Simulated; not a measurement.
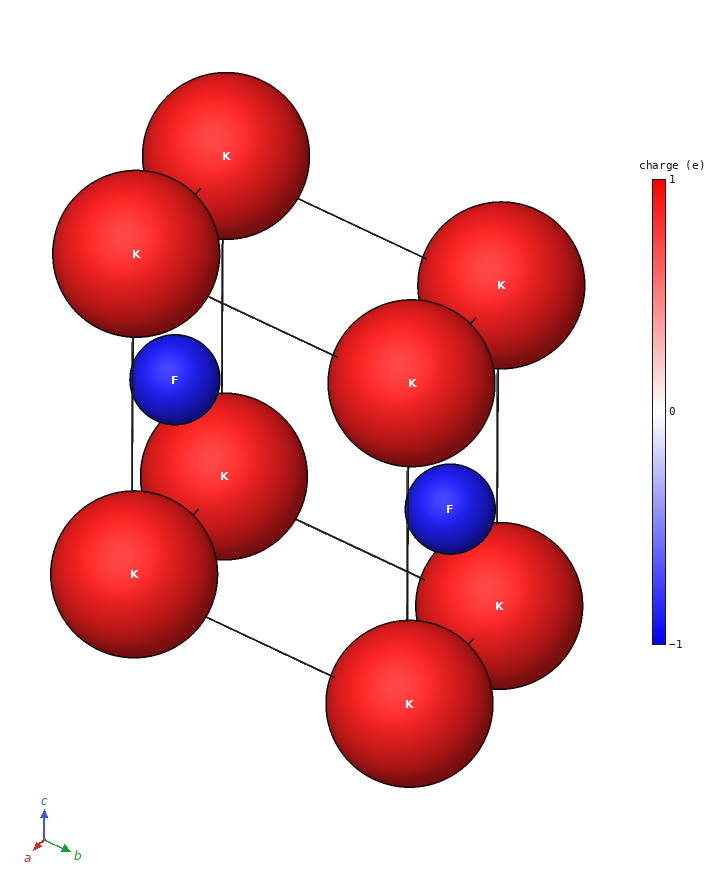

A spheres-only rendering, viewed slightly off an axis. The lines enclose the cell (the run's own, in a reduced setting); boundary atoms appear with their images. The atoms of this KF cell are coloured by their Bader charge.

Results below were computed with DFT, PAW plane waves, r2SCAN; the settings were E_cut = 500 eV, k-points about 0.34 Å⁻¹ apart, Fermi-Dirac smearing of 0.026 eV, no spin polarisation.

Question: Describe the charge distribution among the elements.

Answer: Most positive: K; most negative: F. Charges: about K +0.9 e; F -0.9 e.

The geometry is that of a generated cell, made by putting these elements into a known structure type (the compound may or may not exist in this form), with the atoms shaken, without relaxation. An electronic-structure calculation with the program was run on it.

Run time: the run behind this (2 atoms in its input) took 14 s on one thread (processor not recorded). The program was a development build.
